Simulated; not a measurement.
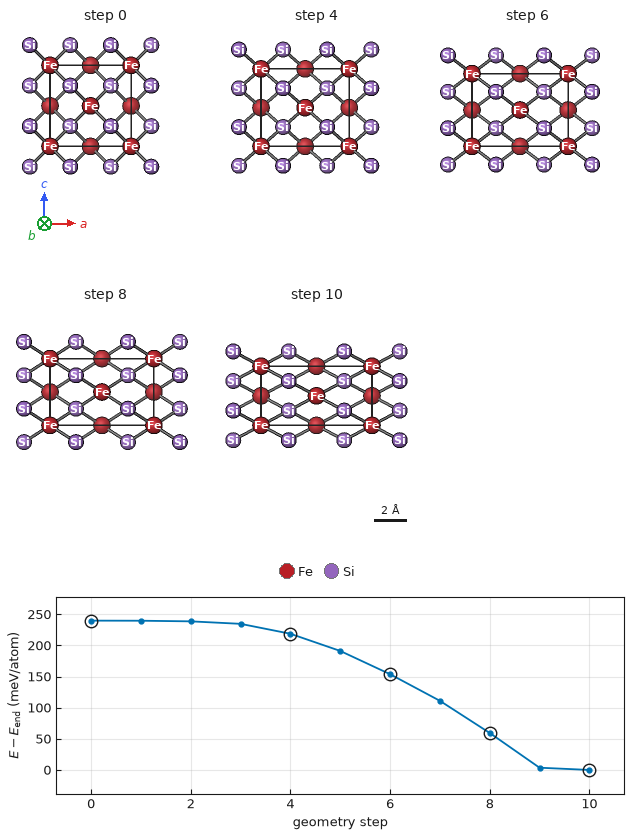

Frames of a relaxation of a crystal of FeSi (built on the zinc blende type), marked on the history of the run. A ball-and-stick model of the conventional cell (2 times the calculation's cell), seen along the b axis. Lengths and directions refer to the drawn axes.

Case: antiferromagnetic, doubled cell, propagation vector (0, 1/2, 1/2).

Theory: DFT PBE, scalar-relativistic, plane waves, PAW.

Input
```yaml
crystal:
  lattice:
    - [0.0, 2.5876982554, 2.5876982554]
    - [5.1753965107, 2.5876982554, 2.5876982554]
    - [5.1753965107, 5.1753965107, 0.0]
  atoms:
    - { symbol: Fe, position: [1.0, 0.0, 1.0], spin: 3.0 }
    - { symbol: Si, position: [0.25, 0.25, 0.0] }
    - { symbol: Fe, position: [1.0, 0.0, 0.5], spin: -3.0 }
    - { symbol: Si, position: [0.25, 0.25, 0.5] }
basis:
  ecutwfc: 420
kpoints:
  mp_grid: { grid: [14, 14, 7] }
hamiltonian:
  xc: pbe
scf:
  occupations: { method: gaussian, width: 0.1 }
  lower_state_search: "off"
output:
  forces: true
  stress: true
  eigenvalues: true
  populations: true
magnetization:
  spin_polarized: true
relax:
  adjacent_minimum: "off"
  f_tol: 0.01
  max_steps: 60
  cell: { stress_tol: 0.05 }
```

Launched with:
```bash
dft run input.yaml --threads 1 --pin off --max-ram 2560MiB --backend cpu --events-out ev --progress --plain --runs-dir out
```

What happens along the run?

The run was cut off at its time limit before it had confirmed the relaxation, so the last structure need not be the relaxed one. Over 10 geometry steps the energy falls by 240 meV per atom. All forces vanish by symmetry, so only the cell relaxes. Pressure: 0.03 GPa at the start and −0.01 GPa at the end. No atom moves by more than 0.005 Å relative to the cell. The volume changes by −27.0 %, with a 5.175 → 7.086 Å (+36.9 %), b = c 5.175 → 3.779 Å (−27.0 %). Among the contacts that change: Si2–Si2 3.660 → 2.673 Å, Fe1–Si2 2.241 → 2.219 Å. Among the angles between lasting bonds that change: Si2–Fe1–Si2 109.5° → 74.1°, Fe1–Si2–Fe1 109.5° → 74.1°, Fe1–Si2–Fe3 109.5° → 129.6°. The space group (tolerance 0.01 Å) goes from F-43m (No. 216) to I-4m2 (No. 119). From step 0 to 4: volume −0.4 %, energy −21.1 meV per atom. From step 4 to 6: volume −3.9 %, energy −65.0 meV per atom. From step 6 to 8: volume −8.9 %, energy −94.4 meV per atom. From step 8 to 10: volume −16.3 %, energy −59.4 meV per atom.

The PBE cell relaxation behind this (4 atoms in its input) was stopped at its time limit after 19 min of wall time on one thread of Intel Xeon at 2.5 GHz (Skylake/Cascade Lake), with a peak memory of 0.72 GiB. The host was shared, and the program was a development build.
